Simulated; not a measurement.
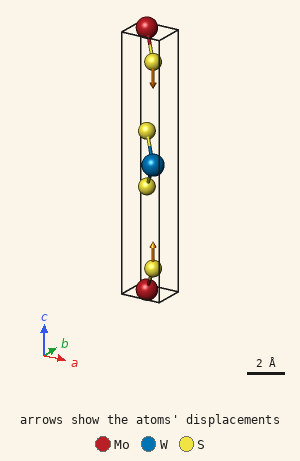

Lattice vibrations of solid MoWS$_{4}$ (a generated structure), at the zone centre. The optical levels lie at 4 (×2), 8, 276 (×2), 287 (×2), 344 (×2), 373 (×2), 397, 407, 426, 458 cm⁻¹. One mode is drawn. The orange arrows are the displacements of the atoms (eigenvector over the root of the mass), of arbitrary overall length and sign. A ball-and-stick model of the cell of the calculation, seen slightly off an axis.

These are results of an electronic-structure code, DFT PBE, scalar-relativistic, plane waves, PAW, not measurements. (plane-wave cutoff 420 eV; k-point mesh 12 × 12 × 2; occupations fixed; no spin polarisation)

Frequencies are those without the non-analytic (LO–TO) term.

> Which of these frequencies is the drawn mode's?

The level at 397 cm⁻¹. This is the A₁′ mode, optical level 7 of 10, counted from below, Raman-active by symmetry. The Mo and W atoms stay at rest; the S (2h) atoms hardly move; all motion is along c; atoms of one kind move against one another, with no net shift of their sublattice.

Limits of the set-up: layers or molecules are held without a dispersion correction, so any spacing between them is unreliable.

Run time: the PBE phonon run behind this took 14 min of wall time on one thread of Intel Xeon 6975P-C (Granite Rapids), with a peak memory of 1.8 GiB. The command was `dft run input.yaml --threads 1 --pin off --max-ram 2560MiB --backend cpu --events-out ev --progress --plain --runs-dir out`. The host was shared with other jobs. The program was a development build.
